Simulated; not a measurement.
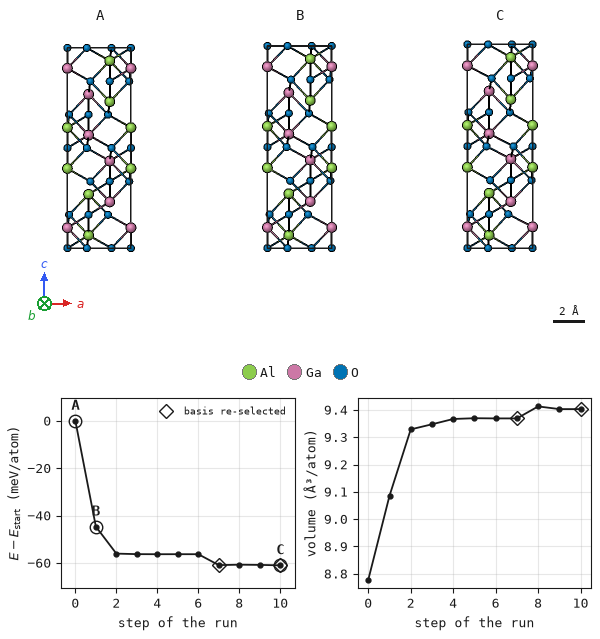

Frames of a relaxation of solid AlGaO$_{3}$ (built on the corundum host type), marked on the history of the run. A ball-and-stick model of the conventional cell (3 times the calculation's cell), seen along the b axis. Lengths and directions refer to the drawn axes.

The calculation used an electronic-structure code, DFT, PBE, plane waves, PAW. (plane-wave cutoff 420 eV; k-point mesh 6 × 6 × 6; occupations fermi dirac; smearing width 0.02 eV; no spin polarisation; cell and atoms relaxed; force threshold 0.005 eV/Å)

Describe the path.

The energy falls by 61.0 meV per atom in 8 accepted moves (10 points after the start). Largest force component: 1.6 eV/Å at the start, 0.0029 eV/Å at the end. The pressure goes from 18.60 to 0.01 GPa. At 2 points the geometry stayed and the basis and grid were re-selected for the new cell (energy shift of 4.6 meV per atom at most each time). The largest moves relative to the cell, 0.064 Å, are those of O atoms. By element the largest moves are O 0.064 Å, Ga 0.035 Å, Al 0.015 Å. The drawn cell changes as follows: a = b 4.812 → 4.937 Å (+2.6 %), c 13.134 → 13.364 Å (+1.7 %); the volume changes by +7.1 %. Near-neighbour distances that change, for instance: Ga–O 1.992 → 2.101 Å, Ga–O 1.876 → 1.939 Å, Al–O 1.876 → 1.888 Å, Al–O 1.992 → 2.000 Å. Bond angles that change, for instance: Ga–O–Ga 120.4° → 116.5°, Al–O–Al 84.6° → 87.2°, O–Ga–O 86.4° → 83.8°. The space group stays R32 (No. 155). Cost: 49 s on 2 threads of AMD EPYC 7R13 Processor (Zen 3) (shared host), peak memory 0.56 GiB. From step 0 to 1: O atoms move most (0.04 Å), volume +3.5 %, energy −44.7 meV per atom. From step 1 to 10: Ga and O atoms move most (0.03 Å), volume +3.5 %, energy −16.4 meV per atom.

```csv
step,"E − E(0), meV/atom","largest force component, eV/Å","pressure, GPa","volume, Å³/atom",note
0,0.00,1.5626,18.60,8.778,
1,-44.67,0.6832,7.98,9.086,
2,-56.06,0.1940,1.03,9.329,
3,-56.29,0.1312,0.54,9.347,
4,-56.32,0.0259,0.07,9.367,
5,-56.31,0.0095,-0.01,9.370,
6,-56.32,0.0018,0.01,9.369,
7,-60.93,0.0052,0.80,9.369,"same geometry, new basis"
8,-60.74,0.0467,-0.23,9.413,
9,-60.83,0.0028,-0.01,9.403,
10,-61.02,0.0029,0.01,9.403,"same geometry, new basis"
```
